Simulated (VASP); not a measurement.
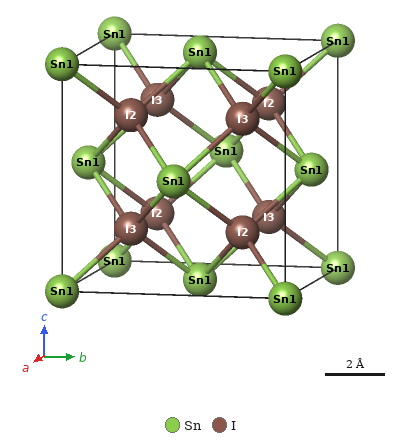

Fig. 1: The input geometry (ball-and-stick view of the cell 4 times as large as that of the calculation, set on its symmetry axes, seen slightly off an axis; atoms are numbered from 1 in the order of the input).

## Single-point calculation, with input and output: SnI2

The run: single-point calculation of SnI2 (Fm-3m, 3 atoms in the cell). Method and program: DFT, plane waves, PAW, settings varied from a PBE run (VASP 6.6.1).

The structure was built on a prototype by a generator. Some settings of this run were made unusual or wrong on purpose. The geometry comes from this level: r2SCAN (a point of a series of strains).

INCAR
```
ENCUT = 520.000000
SIGMA = 0.020000
EDIFF = 1.00e-07
GGA = PE
PREC = Accurate
IBRION = -1
ISIF = 2
ISMEAR = -1
NSW = 0
LASPH = .TRUE.
LCHARG = .FALSE.
LWAVE = .FALSE.
LREAL = .FALSE.
NELM = 70
NBANDS = 14
```

KPOINTS
```
KPOINTS created by Atomic Simulation Environment
0
Gamma
6 6 6
0 0 0
```

POSCAR
```
Sn I
 1.0000000000000000
    -0.0000000000000000    3.9144023983881313    3.9144023983881313
     3.9144023983881313    0.0000000000000000    3.9144023983881313
     3.9144023983881313    3.9144023983881313   -0.0000000000000000
 Sn  I
   1   2
Cartesian
 -0.0000000000000000  0.0000000000000000  0.0000000000000000
  1.9572011991940657  1.9572011991940657  1.9572011991940657
  5.8716035975821965  5.8716035975821974  5.8716035975821974
```

Hardware: 1 CPU thread, shared host.

Launched with:
```bash
mpirun -np 1 vasp_std
```

OSZICAR
```
N       E                     dE             d eps       ncg     rms          rms(c)
DAV:   1     0.224001418271E+03    0.22400E+03   -0.12420E+04   448   0.198E+03
DAV:   2     0.231672926126E+02   -0.20083E+03   -0.20083E+03   490   0.419E+02
DAV:   3    -0.651700741910E+01   -0.29684E+02   -0.29684E+02   616   0.134E+02
DAV:   4    -0.825001133232E+01   -0.17330E+01   -0.17330E+01   574   0.290E+01
DAV:   5    -0.831585708894E+01   -0.65846E-01   -0.65846E-01   602   0.502E+00    0.387E+00
DAV:   6    -0.804736216401E+01    0.26849E+00   -0.81948E-01   510   0.614E+00    0.249E+00
DAV:   7    -0.803075355804E+01    0.16609E-01   -0.29154E-01   538   0.281E+00    0.106E+00
DAV:   8    -0.803394536013E+01   -0.31918E-02   -0.42030E-02   526   0.204E+00    0.133E-01
DAV:   9    -0.803326421200E+01    0.68115E-03   -0.56723E-03   532   0.647E-01    0.509E-02
DAV:  10    -0.803347758464E+01   -0.21337E-03   -0.74110E-04   484   0.202E-01    0.618E-02
DAV:  11    -0.803350602647E+01   -0.28442E-04   -0.92025E-05   508   0.647E-02    0.186E-02
DAV:  12    -0.803351079918E+01   -0.47727E-05   -0.14845E-05   538   0.490E-02    0.128E-02
DAV:  13    -0.803351234133E+01   -0.15421E-05   -0.50973E-06   478   0.181E-02    0.389E-03
DAV:  14    -0.803351242819E+01   -0.86854E-07   -0.68804E-07   478   0.844E-03
   1 F= -.80335124E+01 E0= -.80335124E+01  d E =-.347031E-11
```

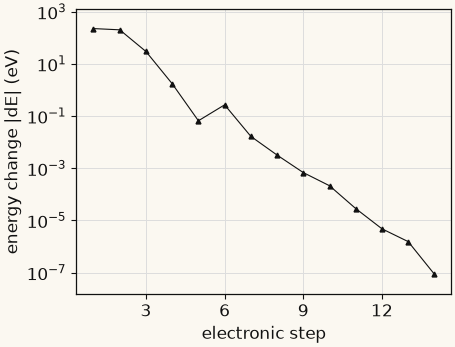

Fig. 2: Convergence of the self-consistent field: energy change |dE| against the electronic step. It takes 14 electronic steps. The density is held fixed in the first few steps, and dE rises again when its update begins.

Parts of OUTCAR
```
k-points           NKPTS =     16   k-points in BZ     NKDIM =     16   number of bands    NBANDS=     14

   NELECT =      28.0000    total number of electrons

   dimension x,y,z NGX =    42 NGY =   42 NGZ =   42
   dimension x,y,z NGXF=    84 NGYF=   84 NGZF=   84

  energy-cutoff  :      520.00
  volume of cell :      119.96
      direct lattice vectors                 reciprocal lattice vectors
     0.000000000  3.914402398  3.914402398    -0.127733419  0.127733419  0.127733419
     3.914402398  0.000000000  3.914402398     0.127733419 -0.127733419  0.127733419
     3.914402398  3.914402398  0.000000000     0.127733419  0.127733419 -0.127733419

 k-points in reciprocal lattice and weights: KPOINTS created by Atomic Simulation Env
   0.00000000  0.00000000  0.00000000       0.005
   0.16666667  0.00000000  0.00000000       0.037
   0.33333333  0.00000000  0.00000000       0.037
   0.50000000  0.00000000  0.00000000       0.019
   0.16666667  0.16666667  0.00000000       0.028
   0.33333333  0.16666667  0.00000000       0.111
   0.50000000  0.16666667  0.00000000       0.111
  -0.33333333  0.16666667  0.00000000       0.111
  -0.16666667  0.16666667  0.00000000       0.056
   0.33333333  0.33333333  0.00000000       0.028
   0.50000000  0.33333333  0.00000000       0.111
  -0.33333333  0.33333333  0.00000000       0.056
   0.50000000  0.50000000  0.00000000       0.014
   0.50000000  0.33333333  0.16666667       0.111
  -0.33333333  0.33333333  0.16666667       0.111
  -0.33333333  0.50000000  0.16666667       0.056

 E-fermi :   3.7481

 k-point     1 :       0.0000    0.0000    0.0000
  band No.  band energies     occupation
      1     -18.0397      2.00000
      2     -18.0397      2.00000
      3     -18.0372      2.00000
      4     -18.0372      2.00000
      5     -18.0372      2.00000
      6      -9.1150      2.00000
      7      -7.8209      2.00000
      8      -1.8290      2.00000
      9       0.9490      2.00000
     10       0.9490      2.00000
     11       0.9490      2.00000
     12       1.9929      2.00000
     13       1.9929      2.00000
     14       1.9929      2.00000

 k-point     2 :       0.1667    0.0000    0.0000
  band No.  band energies     occupation
      1     -18.0397      2.00000
      2     -18.0397      2.00000
      3     -18.0375      2.00000
      4     -18.0371      2.00000
      5     -18.0371      2.00000
      6      -9.0222      2.00000
      7      -7.8947      2.00000
      8      -2.1417      2.00000
      9       0.8002      2.00000
     10       0.9135      2.00000
     11       0.9135      2.00000
     12       1.8952      2.00000
     13       1.8952      2.00000
     14       2.5612      2.00000

 k-point     3 :       0.3333    0.0000    0.0000
  band No.  band energies     occupation
      1     -18.0398      2.00000
      2     -18.0398      2.00000
      3     -18.0379      2.00000
      4     -18.0368      2.00000
      5     -18.0368      2.00000
      6      -8.7688      2.00000
      7      -8.1092      2.00000
      8      -2.6840      2.00000
      9       0.8698      2.00000
     10       0.8704      2.00000
     11       0.8704      2.00000
     12       1.6766      2.00000
     13       1.6766      2.00000
     14       2.9752      2.00000

 k-point     4 :       0.5000    0.0000    0.0000
  band No.  band energies     occupation
      1     -18.0398      2.00000
      2     -18.0398      2.00000
      3     -18.0381      2.00000
      4     -18.0367      2.00000
      5     -18.0367      2.00000
      6      -8.4457      2.00000
      7      -8.4124      2.00000
      8      -2.9222      2.00000
      9       0.8649      2.00000
     10       0.8649      2.00000
     11       0.9561      2.00000
     12       1.5557      2.00000
     13       1.5557      2.00000
     14       3.0350      2.00000

 k-point     5 :       0.1667    0.1667    0.0000
  band No.  band energies     occupation
      1     -18.0398      2.00000
      2     -18.0397      2.00000
      3     -18.0377      2.00000
      4     -18.0370      2.00000
      5     -18.0370      2.00000
      6      -8.9954      2.00000
      7      -7.9089      2.00000
      8      -2.2530      2.00000
      9       0.5545      2.00000
     10       0.5545      2.00000
     11       1.4254      2.00000
     12       1.9878      2.00000
     13       2.3089      2.00000
     14       2.3089      2.00000

 k-point     6 :       0.3333    0.1667    0.0000
  band No.  band energies     occupation
      1     -18.0398      2.00000
      2     -18.0396      2.00000
      3     -18.0380      2.00000
      4     -18.0369      2.00000
      5     -18.0367      2.00000
      6      -8.8084      2.00000
      7      -8.0496      2.00000
      8      -2.7344      2.00000
      9       0.3734      2.00000
     10       0.4179      2.00000
     11       1.5603      2.00000
     12       1.9006      2.00000
     13       2.3358      2.00000
     14       2.7215      2.00000

 k-point     7 :       0.5000    0.1667    0.0000
  band No.  band energies     occupation
      1     -18.0398      2.00000
      2     -18.0397      2.00000
      3     -18.0380      2.00000
      4     -18.0369      2.00000
      5     -18.0366      2.00000
      6      -8.5212      2.00000
      7      -8.3016      2.00000
      8      -3.0762      2.00000
      9       0.3964      2.00000
     10       0.4407      2.00000
     11       1.2731      2.00000
     12       2.0777      2.00000
     13       2.2633      2.00000
     14       2.7709      2.00000

 k-point     8 :      -0.3333    0.1667    0.0000
  band No.  band energies     occupation
      1     -18.0398      2.00000
      2     -18.0397      2.00000
      3     -18.0378      2.00000
      4     -18.0370      2.00000
      5     -18.0367      2.00000
      6      -8.6110      2.00000
      7      -8.2253      2.00000
      8      -2.9887      2.00000
      9       0.3943      2.00000
     10       0.7664      2.00000
     11       1.0401      2.00000
     12       1.7244      2.00000
     13       2.4398      2.00000
     14       2.8413      2.00000

 k-point     9 :      -0.1667    0.1667    0.0000
  band No.  band energies     occupation
      1     -18.0398      2.00000
      2     -18.0397      2.00000
      3     -18.0377      2.00000
      4     -18.0370      2.00000
      5     -18.0369      2.00000
      6      -8.8799      2.00000
      7      -8.0043      2.00000
      8      -2.5374      2.00000
      9       0.5266      2.00000
     10       0.8317      2.00000
     11       1.2963      2.00000
     12       1.3341      2.00000
     13       2.5306      2.00000
     14       2.6224      2.00000

 k-point    10 :       0.3333    0.3333    0.0000
  band No.  band energies     occupation
      1     -18.0399      2.00000
      2     -18.0395      2.00000
      3     -18.0386      2.00000
      4     -18.0365      2.00000
      5     -18.0365      2.00000
      6      -8.7245      2.00000
      7      -8.0728      2.00000
      8      -3.0537      2.00000
      9       0.0527      2.00000
     10       0.0527      2.00000
     11       1.8435      2.00000
     12       2.5629      2.00000
     13       2.7506      2.00000
     14       2.7506      2.00000

 k-point    11 :       0.5000    0.3333    0.0000
  band No.  band energies     occupation
      1     -18.0399      2.00000
      2     -18.0395      2.00000
      3     -18.0386      2.00000
      4     -18.0366      2.00000
      5     -18.0363      2.00000
      6      -8.5603      2.00000
      7      -8.1921      2.00000
      8      -3.3348      2.00000
      9      -0.0253      2.00000
     10       0.0131      2.00000
     11       1.8780      2.00000
     12       2.4982      2.00000
     13       2.7048      2.00000
     14       3.0254      2.00000

 k-point    12 :      -0.3333    0.3333    0.0000
  band No.  band energies     occupation
      1     -18.0398      2.00000
      2     -18.0396      2.00000
      3     -18.0378      2.00000
      4     -18.0372      2.00000
      5     -18.0365      2.00000
      6      -8.3913      2.00000
      7      -8.3801      2.00000
      8      -3.3137      2.00000
      9       0.0732      2.00000
     10       0.2701      2.00000
     11       1.6612      2.00000
     12       2.2994      2.00000
     13       2.3521      2.00000
     14       3.1025      2.00000

 k-point    13 :       0.5000    0.5000    0.0000
  band No.  band energies     occupation
      1     -18.0400      2.00000
      2     -18.0395      2.00000
      3     -18.0390      2.00000
      4     -18.0362      2.00000
      5     -18.0362      2.00000
      6      -8.5681      2.00000
      7      -8.1495      2.00000
      8      -3.4466      2.00000
      9      -0.1401      2.00000
     10      -0.1401      2.00000
     11       1.7371      2.00000
     12       2.9595      2.00000
     13       2.9595      2.00000
     14       3.3063      2.00000

 k-point    14 :       0.5000    0.3333    0.1667
  band No.  band energies     occupation
      1     -18.0398      2.00000
      2     -18.0396      2.00000
      3     -18.0381      2.00000
      4     -18.0369      2.00000
      5     -18.0365      2.00000
      6      -8.6204      2.00000
      7      -8.1812      2.00000
      8      -3.1244      2.00000
      9      -0.0052      2.00000
     10       0.5666      2.00000
     11       1.3583      2.00000
     12       2.3758      2.00000
     13       2.4563      2.00000
     14       2.8818      2.00000

 k-point    15 :      -0.3333    0.3333    0.1667
  band No.  band energies     occupation
      1     -18.0398      2.00000
      2     -18.0396      2.00000
      3     -18.0377      2.00000
      4     -18.0374      2.00000
      5     -18.0364      2.00000
      6      -8.3901      2.00000
      7      -8.3814      2.00000
      8      -3.3124      2.00000
      9      -0.1508      2.00000
     10       0.9230      2.00000
     11       0.9963      2.00000
     12       2.3481      2.00000
     13       2.7596      2.00000
     14       2.8835      2.00000

 k-point    16 :      -0.3333    0.5000    0.1667
  band No.  band energies     occupation
      1     -18.0399      2.00000
      2     -18.0395      2.00000
      3     -18.0383      2.00000
      4     -18.0369      2.00000
      5     -18.0362      2.00000
      6      -8.4721      2.00000
      7      -8.2636      2.00000
      8      -3.4335      2.00000
      9      -0.2946      2.00000
     10       0.4055      2.00000
     11       1.7938      2.00000
     12       2.0466      2.00000
     13       3.0361      2.00000
     14       3.2187      2.00000

  Total        0.2391943      0.2391943      0.2391943      0.0000000      0.0000000     -0.0000000
  in kB        3.1947368      3.1947368      3.1947368      0.0000000      0.0000000     -0.0000000
  external PRESSURE =       3.1947368 kB  Pullay stress =       0.0000000 kB

 POSITION                                       TOTAL-FORCE (eV/Angst)
 -----------------------------------------------------------------------------------
      0.00000      0.00000      0.00000         0.000000     -0.000000     -0.000000
      1.95720      1.95720      1.95720         0.000000      0.000000      0.000000
      5.87160      5.87160      5.87160        -0.000000     -0.000000     -0.000000
 -----------------------------------------------------------------------------------
    total drift:                               -0.000000      0.000000      0.000000

  FREE ENERGIE OF THE ION-ELECTRON SYSTEM (eV)
  ---------------------------------------------------
  free  energy   TOTEN  =        -8.0335124282 eV

  energy  without entropy=       -8.0335124282  energy(sigma->0) =       -8.03351243
```

What the run reported

| quantity | value |
| --- | --- |
| outcome | converged |
| space group (tolerance 0.01 Å) | Fm-3m (225) |
| electrons treated | 28 |
| free energy | −8.0335 eV |
| Fermi energy | 3.748 eV |
| pressure | 0.32 GPa |
| largest force (length of the vector) | under 0.001 eV/Å |
| wall time | 31 s |
| peak memory | 0.26 GiB |

Notes

Some settings of this run were drawn to be unusual or wrong (NELM = 70; NBANDS changed). It hardly changed the energy here: the run converged to that of the sound run within 1 meV per atom.

Hardware used for the timed run behind this: one MPI rank of Intel Xeon Platinum 8488C. The machine was shared with other jobs.
